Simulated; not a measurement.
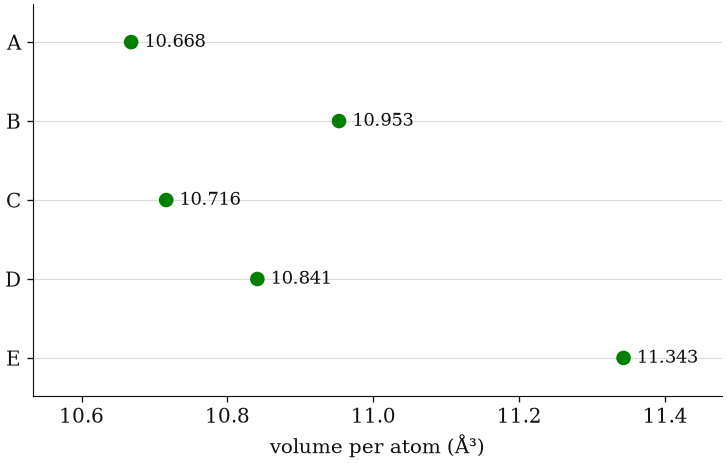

Plotted: volume per atom by functional for SnO₂. The labels are replaced by letters. In alphabetical order the cases are: HSE06; LDA; PBE; PBEsol; r2SCAN.

Calculation: relaxed lattice of one prototype by several density functionals, zero stress, symmetry kept, spin-unpolarised plane waves.

- prototype: fluorite
- atoms in cell: 3
- periodic directions: 3

> Which letter stands for which functional?

A: LDA (10.7 Å³); B: PBEsol (11.0 Å³); C: HSE06 (10.7 Å³); D: r2SCAN (10.8 Å³); E: PBE (11.3 Å³).

Run times: 5 timed runs behind this (inputs of 3 atoms) took 3.1 to 84 s of wall time each (median 4.6 s), on 2 threads of Arm Neoverse V1. The hosts were shared, and the program was a development build.
